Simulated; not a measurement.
System: rocksalt PbTe, space group Fm-3m, 2 atoms in the primitive cell; at the first point, cubic a = 6.381 Å, relaxed at zero pressure beforehand. The cell is squeezed uniformly and kept in this structure, whether or not it stays the stable one. LDA, all-electron LAPW, no spin polarisation, no spin-orbit coupling, 12×12×12 k mesh.

Q: How will the gap change from 0 GPa to 111 GPa?

A: The gap falls from 0.57 eV at 0 GPa to 0.42 eV at 3 GPa and closes on the mesh between 3 GPa and 59 GPa.

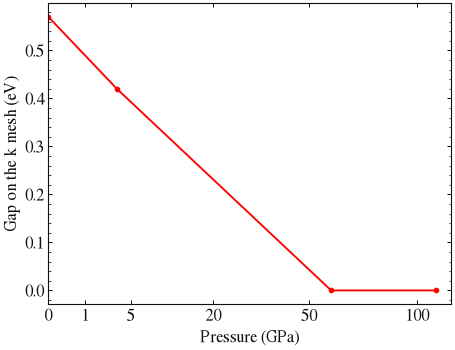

Smallest gap on the k mesh (the pressure axis goes as the square root).

```
pressure  gap (eV)  V/V0
   0 GPa      0.57  1.00
   3 GPa      0.42  0.94
  59 GPa      none  0.64
 111 GPa      none  0.55
```

Spin-orbit coupling is left out, which matters for Pb and Te.

Run times: 4 timed runs behind this (inputs of 2 atoms) took 33 to 51 s of wall time each, on one thread of Arm Neoverse V1. The hosts were shared, and the program was a development build.
